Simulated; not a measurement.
Run report: Te, band-structure calculation

The run: band-structure calculation of Te (P6/mmm, 1 atom in the cell). Method and program: DFT, PBE, all-electron LAPW, scalar-relativistic, no spin polarisation.

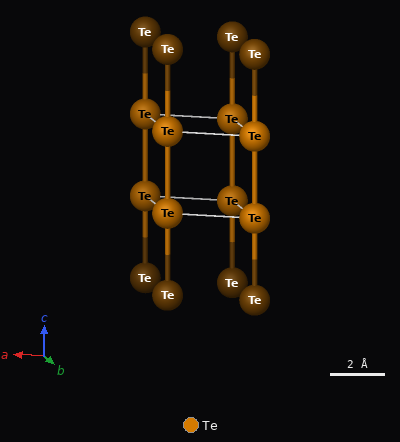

Fig. 1: The structure (ball-and-stick view of the cell of the calculation, seen at an oblique angle; neighbours outside the cell are drawn fainter).

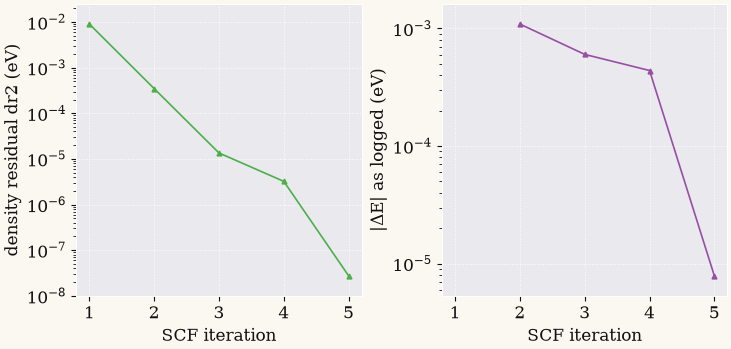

Fig. 2: Convergence of the self-consistent field: density residual dr2 and size of the energy change against the SCF iteration. The residual falls at every step.

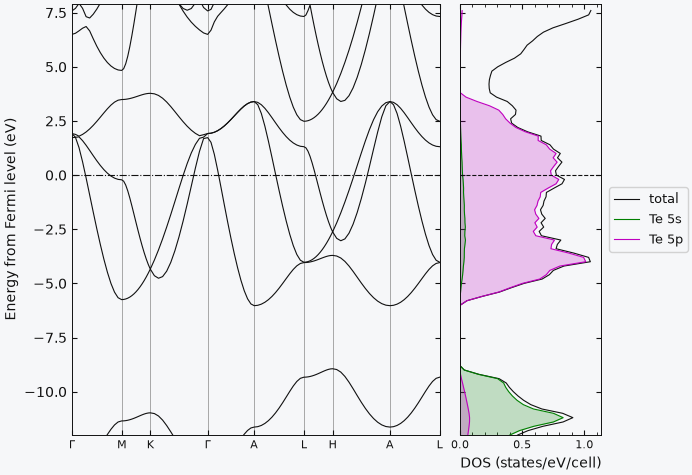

Fig. 3: Band structure along Γ–M–K–Γ–A–L–H–A–L and density of states (projected on atomic shells), with energies from the Fermi level. Bands cross the Fermi level: a metal at this level of theory.

The input that produced these results follows, with the program's output.

**The input**
```yaml
crystal:
  lattice:
    - [3.3878546858, 0.0, 0.0]
    - [-1.6939273429, 2.9339682222, 0.0]
    - [0.0, 0.0, 3.1309716121]
  atoms:
    - { symbol: Te, position: [0.0, 0.0, 0.0] }
kpoints:
  mp_grid: { grid: [15, 15, 13] }
  band_path:
    path:
      - [0.0, 0.0, 0.0]
      - [0.5, 0.0, 0.0]
      - [0.3333333333, 0.3333333333, 0.0]
      - [0.0, 0.0, 0.0]
      - [0.0, 0.0, 0.5]
      - [0.5, 0.0, 0.5]
      - [0.3333333333, 0.3333333333, 0.5]
      - [0.0, 0.0, 0.5]
      - [0.5, 0.0, 0.5]
    npoints: 14
scf:
  occupations: { method: fermi_dirac, width: 0.1 }
hamiltonian:
  xc: pbe
  pseudopotentials: { kind: all_electron, lapw: { basis_error: 0.001 } }
output:
  forces: true
  stress: true
  eigenvalues: true
  populations: true
  dos: { projected: true, de: 0.2, e_range: [-14, 8] }
```

Run as:
```bash
dft run input.yaml --threads 1 --pin off --max-ram 2048MiB --backend cpu --events-out ev --progress --plain --runs-dir out
```

**The program's output**
```
Te: projections on atomic orbitals take those of the free atom 1s2 2s2 2p6 3s2 3p6 3d10 4s2 4p6 4d10 5s2 5p4, of charge +0.00 (hamiltonian.pseudopotentials.projection_atoms)
LAPW: plane waves up to 6.929 Å⁻¹, error target 1.0e-3 eV per atom; small_component_spin mean_spin; Te in spheres of 1.565 Å, 24 of its electrons in bands, Dirac shells [] (how accurate: hamiltonian.pseudopotentials.lapw.basis_error, Limitations)
Engine: dft, x86_64-unknown-linux-gnu
Pseudopotentials: kind: all_electron
Pseudopotential: Te, LAPW, valence charge 24, lapw/all_electron/scalar/gaussian/Te, Koelling and Harmon's equation, gaussian nucleus
Functional definition: PBE
  parameter kappa = 0.804
  parameter beta = 0.06672455060314922
  exchange = pbe_x(kappa = kappa, mu = beta*pi^2/3)
  correlation = pbe_c(beta = beta)
Crystal: 1 atoms, lattice volume = 31.121 Å³
Basis set: ecut = 182.92558497541404 eV, 163 PW (Γ), exchange–correlation at level 2
Bands: 16, of which v1, the nominal top of the filled ones, is band 12 counted from 1 (11 counted from 0)
Symmetry: 24 space group operations
Space group: P6/mmm (ITA 191), of the structure as read, at distance tolerance 3.1e-5 Å
k-points: 189 of 2925
Non-local potential: Te, projectors of the file, none
Initial density: superposition of atomic densities (chi_scale 0.1, normalization cell)
Initial wavefunctions: plane waves of lowest kinetic energy (no species holds an atomic orbital)
Functional: x = pbe(κ = 0.804, μ = 0.2195149727645171), c = pbe(β = 0.06672455060314922)
iter 1 solved again at ethr=3.76e-5 eV; its pass at ethr=1.00e-1 eV (dr2=9.03e-3 eV) is discarded
SCF iter   1: F=—  HF=-184884.159617 eV  |F-HF|=—  |Δ(HF+E_count)|=         —  Δρ=6.47e-3  dr2=9.02e-3  ethr=3.76e-5  ⟨swp⟩=3.3  Hψ=22007  notcnv=0
preconditioner: auto → LDOS  [metal: Δε(μ)=0.014 eV  Ē_g=12.098 eV  σ=0.100 eV  W_gap=0.03  n_scr=8 (ndim 8)  ℏωp=16.3 eV  f_vac=0.012  D(μ)=0.79/eV (n_scr^D=2)  β→1.0]
iter 2 solved again at ethr=1.44e-6 eV; its pass at ethr=3.76e-5 eV (dr2=3.47e-4 eV) is discarded
SCF iter   2: F=—  HF=-184884.160707 eV  |F-HF|=—  |Δ(HF+E_count)|=   1.09e-3  Δρ=1.36e-3  dr2=3.47e-4  ethr=1.44e-6  ⟨swp⟩=2.0  Hψ=14638  notcnv=0
SCF iter   3: F=—  HF=-184884.161310 eV  |F-HF|=—  |Δ(HF+E_count)|=   6.02e-4  Δρ=2.61e-4  dr2=1.35e-5  ethr=1.44e-6  ⟨swp⟩=3.0  Hψ=9047  notcnv=0
SCF iter   4: F=—  HF=-184884.160870 eV  |F-HF|=—  |Δ(HF+E_count)|=   4.39e-4  Δρ=1.48e-4  dr2=3.22e-6  ethr=5.62e-8  ⟨swp⟩=3.0  Hψ=8923  notcnv=0
SCF iter   5: F=-184884.160878 eV  HF=-184884.160878 eV  |F-HF|=6.67e-8  |Δ(HF+E_count)|=   7.88e-6  Δρ=1.36e-5  dr2=2.75e-8  ethr=1.34e-8  ⟨swp⟩=3.0  Hψ=9125  notcnv=0
SCF 1 converged in 5 iterations: F = -184884.160878 eV  dr2 = 2.75e-8
NSCF: frozen V_eff on 113 k-points
SCF converged after 5 iterations
Free energy (F): -184884.160878 eV
Harris-Foulkes:  -184884.160878 eV  (|F-HF|=6.67e-8)
Internal energy: -184884.135165 eV  (E = F + TS)
E sigma→0 (E₀):  -184884.148022 eV
Entropy (-TS):   -0.025714 eV (-25.714 meV/atom)
Fermi energy:    12.103296 eV
--- Per-component energies (eV) ---
  E_band       = -1094.582052
  E_kinetic    = 195254.750320
  E_xc         = -4790.700597
  E_electrostatic = -375348.184889  (all electrons and nuclei)
  E_smearing   = -0.025714  (= −TS)
  E_closure    = 0.000000  (closes the sum)
  E_atoms      = -184881.235788  (free atoms, spherical and without spin; not in F)
  Σ components = -184884.160878   (vs F -184884.160878, Δ=0.00e0)
  Basis errors (estimates in eV, not in F): energy 3.3e-4 per atom: plane waves 3.3e-4 (1.8e-4 summed), levels above the bands 4.3e-43, relativity 1.4e-8, radial functions 4.9e-6, core shells 1.0e-10; eigenvalues (radial functions only) 3.1e-6; not estimated: angular momenta, meshes, grids; target (lapw.basis_error) 1.0e-3; muffin-tin radii Te 1.565 Å
--- Forces (eV/Å), atoms counted from 1 ---
  atom   1  Te    -0.00000000     0.00000000     0.00000000
  max |Σ_I F_I| component: 1.31e-31 eV/Å
--- Stress (GPa, compression-positive) ---
        0.036016       0.000000       0.000000
        0.000000       0.036016       0.000000
        0.000000       0.000000      -0.012770
  P = ⅓ Tr σ = 0.0198 GPa (0.198 kbar)
--- Band table (eV; the first three rows and the last of 189) ---
  k-point 0: bands = ["-147.7905", "-97.8338", "-97.8242", "-97.8242", "-25.2003", "-25.1505", "-25.1505", "-25.1347", "-25.1347", "-1.4810", "13.8336", "14.0228", "14.0228", "18.6010", "19.6837", "21.4797"]
  k-point 1: bands = ["-147.7905", "-97.8339", "-97.8242", "-97.8242", "-25.1960", "-25.1504", "-25.1504", "-25.1358", "-25.1358", "-1.4050", "12.9579", "14.0907", "14.0907", "19.2288", "20.1605", "21.5505"]
  k-point 2: bands = ["-147.7905", "-97.8341", "-97.8241", "-97.8241", "-25.1842", "-25.1501", "-25.1501", "-25.1389", "-25.1389", "-1.1813", "11.2944", "14.2866", "14.2866", "19.6629", "21.7612", "21.7612"]
  k-point 188: bands = ["-147.7905", "-97.8350", "-97.8244", "-97.8244", "-25.1624", "-25.1624", "-25.1318", "-25.1318", "-25.1077", "3.1094", "8.4945", "9.4466", "9.4466", "16.0049", "16.0049", "26.2777"]
--- Löwdin populations: 1 site ---
  site symbol       q [e]
     0     Te     51.9486
  spilling = 0.000989 (of n_electrons = 52.000000)
```

**File dos.tsv**
```
# E-E_F[eV]	g_bin_mean(E)[states/eV]	N(E)
# format = dft-dos/2
# fermi_ev = 12.103296
# fermi_mp_grid = 15 15 13
# fermi_mp_shift = 0 0 0
# tetrahedron_fermi_ev = 12.112556
# g_bin_mean(E): the states in a bin one row spacing wide, centred on E, divided by that spacing. States that the method places at a single energy (under output.dos.method: tetrahedron, those of a tetrahedron whose four corners have one energy) are counted whole in the row whose bin holds that energy (on the edge of two bins, in the lower row). The sum of g_bin_mean over a run of rows, times the row spacing, is the number of states from half a spacing under the first of them to half a spacing over the last (a plain sum, not the trapezoid rule).
-14.000000	0.000000e0	1.800000e1
-13.800000	0.000000e0	1.800000e1
-13.600000	1.199323e-2	1.800000e1
-13.400000	1.100377e-1	1.801145e1
-13.200000	1.725981e-1	1.804028e1
-13.000000	2.205256e-1	1.807977e1
-12.800000	2.666873e-1	1.812868e1
-12.600000	3.092852e-1	1.818617e1
-12.400000	3.561749e-1	1.825265e1
-12.200000	4.062109e-1	1.832877e1
-12.000000	4.644376e-1	1.841541e1
-11.800000	5.468951e-1	1.851599e1
-11.600000	6.667295e-1	1.863694e1
-11.400000	8.287152e-1	1.878288e1
-11.200000	9.079202e-1	1.896380e1
-11.000000	8.257475e-1	1.914086e1
-10.800000	6.586806e-1	1.928736e1
-10.600000	5.696790e-1	1.940906e1
-10.400000	5.119505e-1	1.951701e1
-10.200000	4.668936e-1	1.961454e1
-10.000000	4.288710e-1	1.970405e1
-9.800000	3.968154e-1	1.978628e1
-9.600000	3.717968e-1	1.986332e1
-9.400000	3.144952e-1	1.993524e1
-9.200000	1.523808e-1	1.998148e1
-9.000000	3.447932e-2	1.999998e1
-8.800000	0.000000e0	2.000000e1
-8.600000	0.000000e0	2.000000e1
-8.400000	0.000000e0	2.000000e1
-8.200000	0.000000e0	2.000000e1
-8.000000	0.000000e0	2.000000e1
-7.800000	0.000000e0	2.000000e1
-7.600000	0.000000e0	2.000000e1
-7.400000	0.000000e0	2.000000e1
-7.200000	0.000000e0	2.000000e1
-7.000000	0.000000e0	2.000000e1
-6.800000	0.000000e0	2.000000e1
-6.600000	0.000000e0	2.000000e1
-6.400000	0.000000e0	2.000000e1
-6.200000	0.000000e0	2.000000e1
-6.000000	3.566237e-3	2.000000e1
-5.800000	5.612604e-2	2.000566e1
-5.600000	1.797630e-1	2.002657e1
-5.400000	3.177277e-1	2.007717e1
-5.200000	4.131531e-1	2.015044e1
-5.000000	5.154570e-1	2.024276e1
-4.800000	6.607026e-1	2.035867e1
-4.600000	7.183399e-1	2.050003e1
-4.400000	7.510671e-1	2.064754e1
-4.200000	8.352899e-1	2.080255e1
-4.000000	1.048273e0	2.099512e1
-3.800000	1.034375e0	2.120311e1
-3.600000	9.145831e-1	2.140382e1
-3.400000	7.725869e-1	2.157054e1
-3.200000	7.829547e-1	2.171998e1
-3.000000	8.109698e-1	2.188614e1
-2.800000	6.549257e-1	2.203039e1
-2.600000	6.366864e-1	2.215646e1
-2.400000	6.731328e-1	2.228916e1
-2.200000	6.518664e-1	2.242135e1
-2.000000	6.852503e-1	2.255339e1
-1.800000	6.574423e-1	2.268996e1
-1.600000	6.472812e-1	2.281917e1
-1.400000	6.685178e-1	2.295058e1
-1.200000	6.755305e-1	2.308537e1
-1.000000	6.921058e-1	2.322176e1
-0.800000	6.949920e-1	2.336095e1
-0.600000	7.567995e-1	2.350391e1
-0.400000	8.204995e-1	2.366467e1
-0.200000	8.402884e-1	2.383022e1
0.000000	7.753459e-1	2.399286e1
0.200000	7.681450e-1	2.414536e1
0.400000	7.926649e-1	2.430096e1
0.600000	8.198352e-1	2.446359e1
0.800000	7.841269e-1	2.462462e1
1.000000	8.066143e-1	2.478054e1
1.200000	7.519340e-1	2.493923e1
1.400000	7.232724e-1	2.508851e1
1.600000	6.530781e-1	2.522463e1
1.800000	6.512918e-1	2.535306e1
2.000000	5.433791e-1	2.547620e1
2.200000	4.643716e-1	2.557588e1
2.400000	4.153191e-1	2.566343e1
2.600000	4.070280e-1	2.574268e1
2.800000	4.461006e-1	2.582909e1
3.000000	4.505579e-1	2.592000e1
3.200000	4.211364e-1	2.600760e1
3.400000	3.796857e-1	2.608695e1
3.600000	2.941100e-1	2.615571e1
3.800000	2.429855e-1	2.620846e1
4.000000	2.351784e-1	2.625585e1
4.200000	2.332956e-1	2.630256e1
4.400000	2.362047e-1	2.634941e1
4.600000	2.448485e-1	2.639739e1
4.800000	2.562734e-1	2.644745e1
5.000000	3.031334e-1	2.650207e1
5.200000	3.668777e-1	2.656902e1
5.400000	4.382011e-1	2.664947e1
5.600000	4.883279e-1	2.674306e1
5.800000	5.148019e-1	2.684336e1
6.000000	5.396092e-1	2.694871e1
6.200000	5.840991e-1	2.706099e1
6.400000	6.216423e-1	2.718159e1
6.600000	6.710194e-1	2.731029e1
6.800000	7.474042e-1	2.745140e1
7.000000	8.508825e-1	2.761085e1
7.200000	9.505258e-1	2.779158e1
7.400000	1.034920e0	2.798953e1
7.600000	1.052318e0	2.820277e1
7.800000	9.767735e-1	2.840533e1
8.000000	9.387217e-1	2.859593e1
```

**File populations.tsv**
```
# site	symbol	l	j	q
# orbitals = lowdin
# n_electrons = 52.000000
# spilling = 0.000989
# projection_atom_Te: 1s2 2s2 2p6 3s2 3p6 3d10 4s2 4p6 4d10 5s2 5p4
0	Te	0_1S	-	2.000000
0	Te	0_2S	-	1.999998
0	Te	0_3S	-	1.999966
0	Te	0_4S	-	1.999544
0	Te	0_5S	-	1.967465
0	Te	1_2P	-	6.000000
0	Te	1_3P	-	5.999994
0	Te	1_4P	-	5.999365
0	Te	1_5P	-	3.982539
0	Te	2_3D	-	10.000000
0	Te	2_4D	-	9.999717
```

**Summary**

```tsv
quantity	value
outcome	converged
space group (tolerance 0.01 Å)	P6/mmm (191)
electrons in bands	24
free energy	−184884.1609 eV
Fermi energy	12.103 eV
pressure	0.02 GPa
electronic character	metal
largest force (length of the vector)	under 0.001 eV/Å
hardware	1 thread of Intel Xeon (Sapphire Rapids), 64 GiB of memory available, shared host
wall time	12 s
peak memory	0.34 GiB
```
